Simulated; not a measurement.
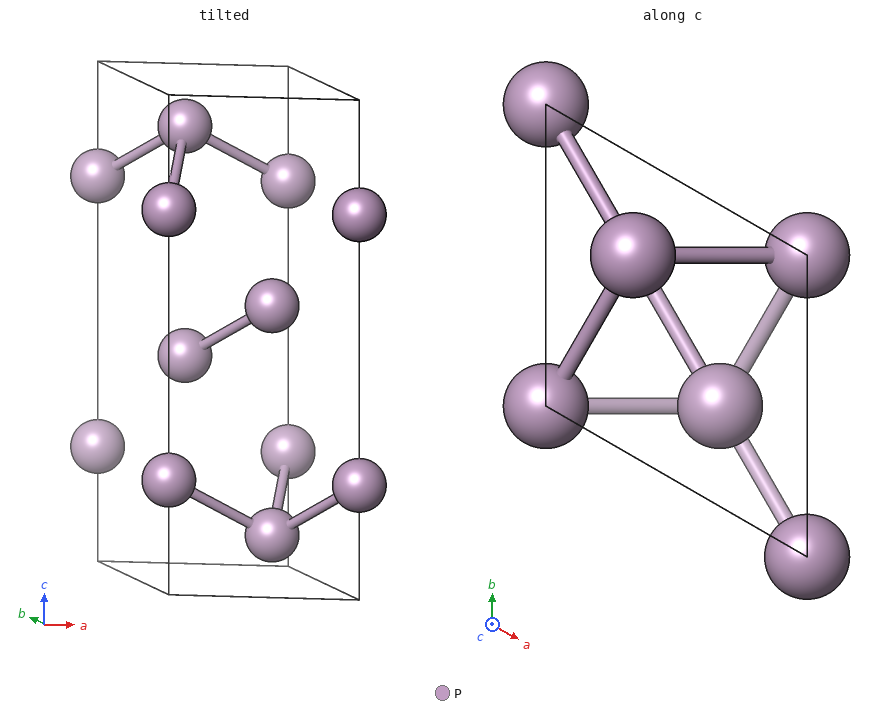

Ball-and-stick representation of a periodic structure, projected slightly off an axis and along the c axis. The wireframe shows the conventional unit cell. Cell: a = 3.48 Å, b = 3.48 Å, c = 9.20 Å, α = 90.00°, β = 90.00°, γ = 120.00°.

The structure comes from a random cell made by a generator, so it need not be a real form of the element. Earlier steps of the study may have refined or changed the cell and positions. It went into a calculation with the program.

### Caption:

The element is phosphorus. Its lattice is rhombohedral (trigonal R), its space group R-3m (No. 166). Among the common structure types it is α-arsenic (A7) type. The cell holds six atoms. The neighbours of P are three P in a trigonal pyramidal arrangement at about 2.3 Å. The contacts within bonding distance build P layers parallel to (001).

Computational set-up: DFT r2SCAN, scalar-relativistic, plane waves, PAW, a plane-wave cutoff of 500 eV, k-points about 0.10 Å⁻¹ apart, Gaussian smearing of 0.1 eV, no spin polarisation.

### What is the electronic character?

No gap: in this calculation bands cross the Fermi level.

### Has the structure come to rest?

No. The largest force is 0.20 eV/Å, on P. The pressure is -1.3 GPa, so the cell would contract.

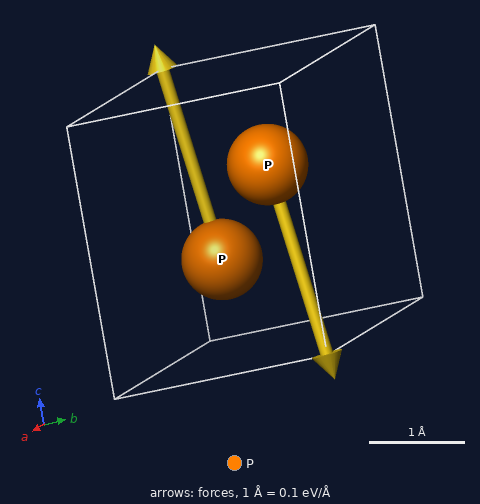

The forces as arrows. The run's cell of 2 atoms is drawn in a reduced setting, so axes and origin can differ from the first picture.

Time and hardware: the r2SCAN single point behind this (2 atoms in its input) took 94 s (wall time) on one thread of Arm Neoverse V2, with a peak memory of 0.81 GiB. Command: `dft run input.yaml --threads 1 --pin off --max-ram 2048MiB --backend cpu --events-out ev --progress --plain --runs-dir out`. The host was shared with other jobs. The program was a development build.
